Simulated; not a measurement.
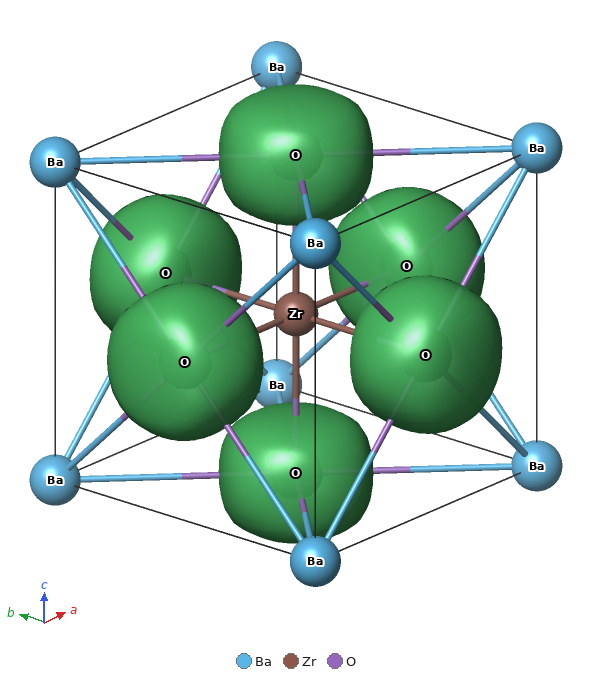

*BaZrO3. Isosurface of the electron localisation function at 0.65 (green), seen at an oblique angle. Only the valence region is drawn (cores and ρ < 0.01 e/Å³ removed). Sticks mark near contacts.*

Space group Pm-3m (the run itself found R3m); a generated structure, not necessarily the stable one; computed pressure about 3 GPa in this cell.

Theory: DFT r2SCAN, scalar-relativistic, plane waves, PAW.

Input file:

```
crystal:
  lattice:
    - [2.9559015618, 1.7065905624, 2.4135561838]
    - [-2.9559015618, 1.7065905624, 2.4135561838]
    - [0.0, -3.4131811248, 2.4135561838]
  atoms:
    - { symbol: Ba, position: [0.0038016312, 0.0038016312, 0.0038016312] }
    - { symbol: Zr, position: [0.5038283432, 0.5038283432, 0.5038283432] }
    - { symbol: O, position: [0.5038650763, 0.5038650763, 0.0038398729] }
    - { symbol: O, position: [0.0038398729, 0.5038650763, 0.5038650763] }
    - { symbol: O, position: [0.5038650763, 0.0038398729, 0.5038650763] }
basis:
  ecutwfc: 500
kpoints:
  mp_grid: { grid: [6, 6, 6] }
  band_path:
    path:
      - [0.0, 0.0, 0.0]
      - [-1.00357e-05, 0.0, -0.4999999999]
      - [-2.00717e-05, -0.5, -0.5000100358]
      - [0.4999799281, -0.5, -0.5000100358]
      - [0.489583, -0.5, -0.5]
    npoints: 1
hamiltonian:
  xc: r2scan
scf:
  occupations: { method: gaussian, width: 0.02 }
  n_extra_bands: 5
output:
  forces: true
  stress: true
  eigenvalues: true
  write_density: true
  write_potential: true
  elf: true
  volumetric_format: npy
```

Command:

```sh
dft run input.yaml --threads 2 --pin off --max-ram 5120MiB --backend cpu --events-out ev --progress --plain --runs-dir out
```

Below, planes, directions and counts refer to the conventional cell (a = 4.18 Å, b = 4.18 Å, c = 4.18 Å, α = 90.00°, β = 90.00°, γ = 90.00°).

What do the ELF domains correspond to?

Answer. The surface consists of three regions wrapped around O (the valence shell of each), counted in one cell of 5 atoms. Any copies at cell faces, edges or corners count once. Profiles from the grid: Zr–O (2.09 Å): the ELF peaks at about 0.85 in the valence shell of O, 0.6 Å from its nucleus, and drops to about 0.20 between the two atoms (no localised pair shows between them). Ba–O (2.96 Å): the ELF is about 0.10 at the midpoint (a largely ionic contact).

Time and hardware: the run behind this (5 atoms in its input) took 16 s of wall time on 2 threads of Intel Xeon at 2.7 GHz, with a peak memory of 0.52 GiB. The host was shared, and the program was a development build.
